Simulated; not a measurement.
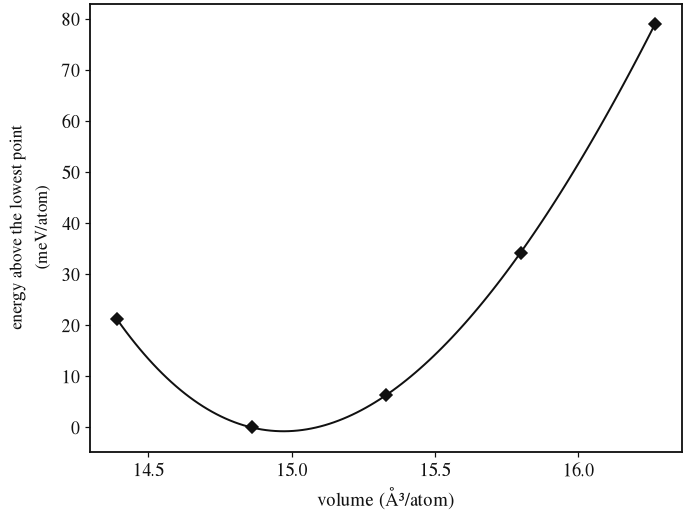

Plotted: energy above the lowest point against volume for Pt, space group Fm-3m (No. 225) (one of a set of cubic test structures, which need not be the stable phase).

How it was computed, with a development build: equation of state of a cubic crystal from periodic Kohn-Sham density functional theory without spin, third-order Birch-Murnaghan fit to the free energies; pressure corrected for the finite basis. Level: HSE06.

structure type fcc; atoms in cell 1; space group number 225; lattice centring face-centred primitive; k mesh 6×6×6; occupation method Fermi–Dirac; occupation width 0.1 eV; wave cutoff 700 eV; datasets hard PAW; density tolerance 1e-10 eV; bands 20; density cutoff ratio 4; search for lower states default; exchange singularity regularized.

From this curve and the settings, what does the calculation give for the pressure at the same points?

The pressure falls from 12.6 GPa at volume 14.39 Å³/atom to −17.8 GPa at 16.27 Å³/atom, and changes sign near 14.98 Å³/atom.

```csv
volume (Å³/atom),pressure (GPa)
14.39,12.6
14.86,2.2
15.33,-6.2
15.80,-12.6
16.27,-17.8
```

Note: coarse k-mesh, values are not converged in k; pseudopotentials made with PBE, not this functional.
